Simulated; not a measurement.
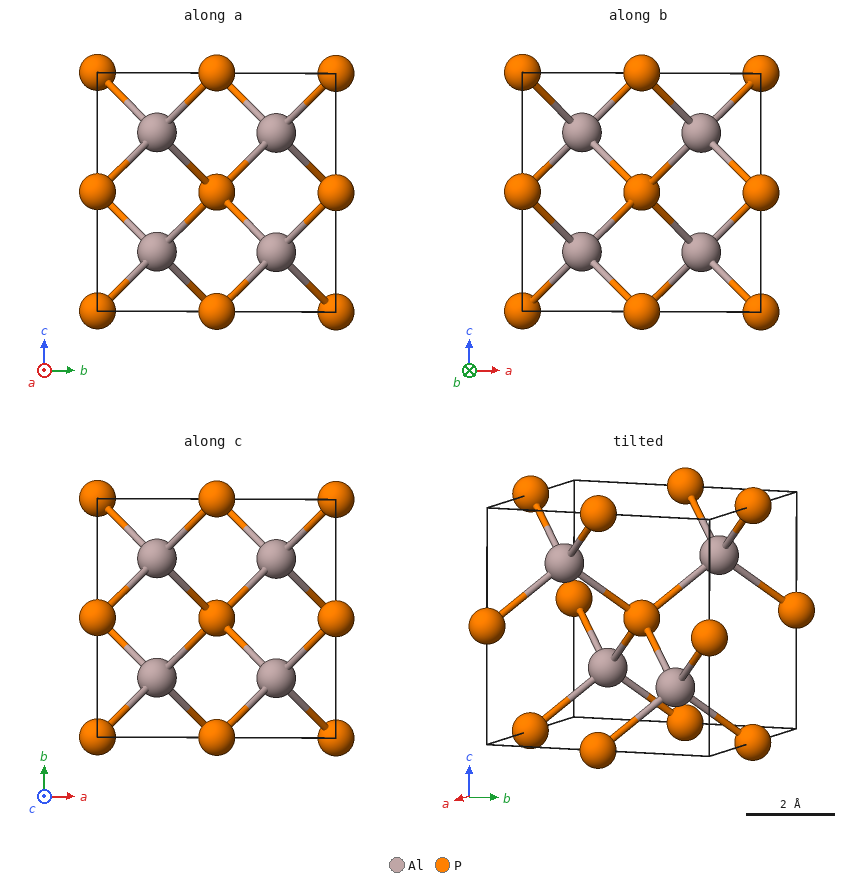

We look at a ball-and-stick model of the crystal along the a axis, along the b axis, along the c axis and slightly off an axis. The parallelepiped is the drawn cell (a repeat of the simulation cell).

Lattice parameters: a = 5.467 Å, b = 5.467 Å, c = 5.467 Å, α = 90.25°, β = 90.25°, γ = 90.25°. Put a along x and b in the xy plane.

### Write down what is shown as a POSCAR file.

```
Al P
1.0
     5.467    0.000    0.000
    -0.024    5.467    0.000
    -0.024   -0.024    5.467
Al P
4 4
Direct
  0.2500 0.2500 0.2500
  0.7500 0.7500 0.2500
  0.7500 0.2500 0.7500
  0.2500 0.7500 0.7500
  0.5006 0.0006 0.0006
  0.0006 0.5006 0.0006
  0.0006 0.0006 0.5006
  0.5006 0.5006 0.5006
```

Starting structure: a structure type filled with these elements by a generator (whether the compound takes this form wasn't checked). The cell was then strained or its atoms displaced on purpose. It was run through an electronic-structure code as a DFT input.

Time and hardware: the r2SCAN single point behind this (2 atoms in its input) took 3.7 s of wall time on 4 threads (processor not recorded). The program was a development build.
